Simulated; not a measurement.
System: Na3Sb, space group Fm-3m (No. 225), 4 atoms in the primitive cell, relaxed with r2SCAN; cubic a = 7.462 Å. Starting point: PBE, built-in PAW set, no spin polarisation, no spin-orbit coupling, 4×4×4 k mesh, 420 eV cutoff, fixed occupations. Many-body step: G0W0 with empty bands 390, screening cutoff 140 eV and frequency treatment contour deformation.

In PBE the smallest gap over these k points is 0.48 eV, with direct gaps of 0.48 eV at Γ, 1.66 eV at X and 2.10 eV at L.

> What does G0W0 give?

Over the k points that were corrected, the smallest gap goes from 0.48 eV in PBE (direct at Γ) to 1.05 eV in G0W0 (direct at Γ), a change of +0.57 eV (+119 %). Counted from the valence top, the lowest empty level moves by +0.57 eV at Γ, +0.50 eV at X and +0.56 eV at L; over the 7 points that were corrected the shifts run from +0.50 to +0.57 eV: a spread of 0.07 eV on a mean of 0.53 eV, so one scissor shift describes this level well. The quasiparticle weight (renormalisation factor) lies between 0.68 and 0.72 for the top filled and first empty levels.

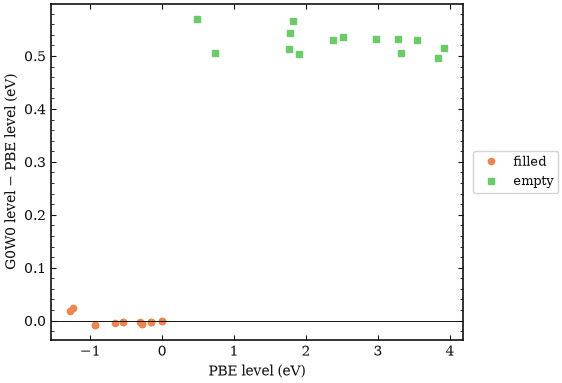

Change of each level from PBE to G0W0 against its PBE energy, both sets counted from their own valence top.

| k point | PBE direct gap (eV) | G0W0 direct gap (eV) |
| --- | --- | --- |
| Γ | 0.48 | 1.05 |
| X | 1.66 | 2.18 |
| L | 2.10 | 2.68 |

The GW screening of so narrow a gap isn't settled on this k mesh. Spin-orbit coupling is left out, which matters for Sb. The k mesh is thin for GW. The cell was built by a generator and needn't be a form met in nature. Bands, cutoffs and mesh are finite, so these values aren't at the basis limit.

Run time: the run behind this (4 atoms in its input) took 2.2 min of wall time on 2 threads of Intel Xeon Platinum 8375C (Ice Lake), with a peak memory of 0.89 GiB. Launch command: `dft run input.yaml --threads 2 --pin off --max-ram 3686MiB --backend cpu --events-out ev --progress --plain --runs-dir out`. The host was shared, and the program was a development build.
